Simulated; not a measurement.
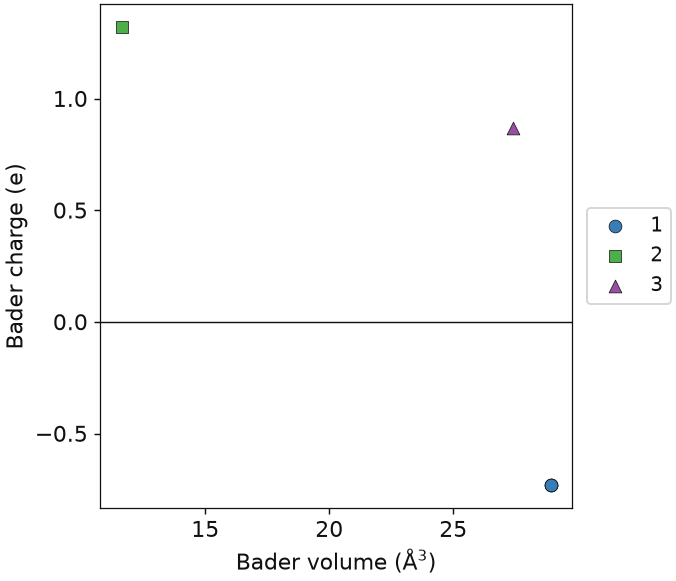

Bader charges of the atoms (positive: electrons lost), against the volumes of their basins.

System: RbCrCl3, space group Pm-3m, 5 atoms in the cell, a structure borrowed from another compound.

Computed with an electronic-structure code: DFT with PBE, PAW plane waves, Ueff = 5.32 eV on Cr d, spin-polarised, 5×5×5 k mesh, Fermi-Dirac smearing of 0.1 eV.

Question: Which number is which element?

Answer: 1 is Cl; 2 is Cr; 3 is Rb. The Bader charges are Cr +1.32 e, Rb +0.87 e and Cl −0.73 e.

The structure was built from a prototype or by substitution, so it need not be a known phase.

The run behind this (5 atoms in its input) took 32 s (wall time) on one thread (processor not recorded). The program was a development build.
